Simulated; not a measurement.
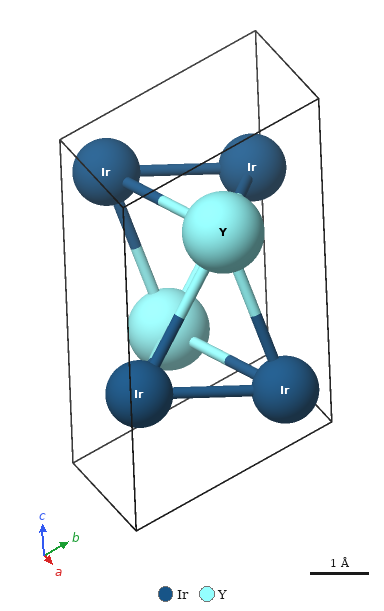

Ball-and-stick drawing of the structure, looking slightly off an axis. The lines enclose the simulation cell; boundary atoms appear with their images.

Results below were computed with an electronic-structure code, DFT, PAW plane waves, PBE; the settings were a kinetic-energy cutoff of 420 eV, a 5×5×5 sampling of the Brillouin zone, Fermi-Dirac smearing of 0.1 eV, no spin polarisation.

Give the Bader charge of each element.

Y +1.70 e; Ir -0.85 e.

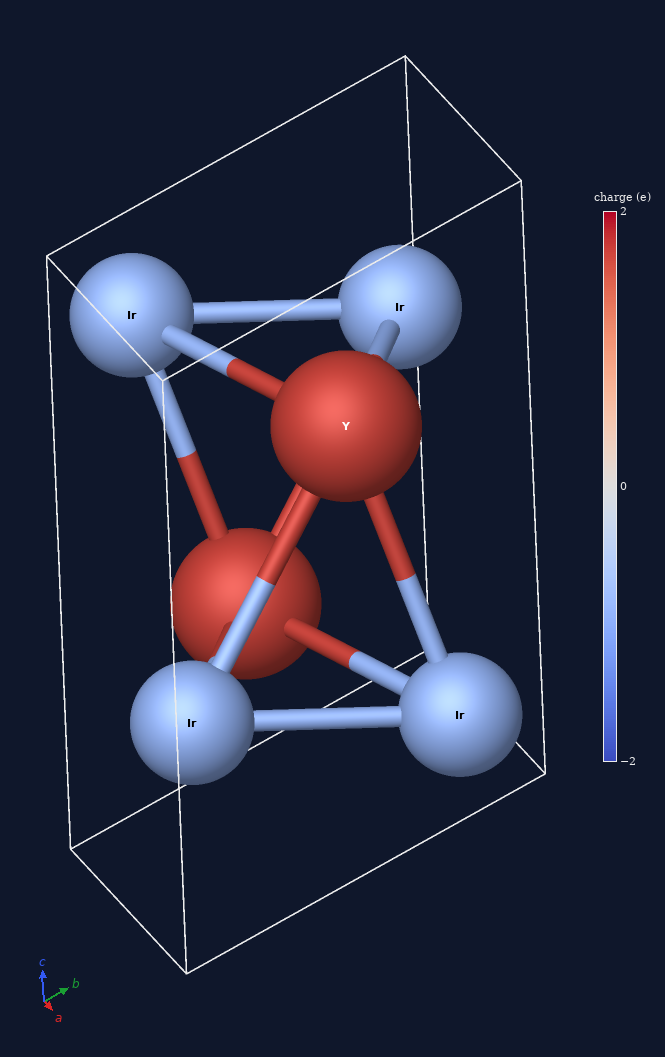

The atoms coloured by those charges.

The structure comes from a generated cell, made by putting these elements into a known structure type (the compound may or may not exist in this form). A relaxation with DFT, PAW plane waves, PBE gave the geometry drawn.

The run behind this (6 atoms in its input) took 3.6 min of wall time on 2 threads (processor not recorded). Command: `dft run input.yaml --threads 2 --pin off --max-ram 2560MiB --backend cpu --events-out ev --progress --plain --runs-dir out`. The program was a development build.
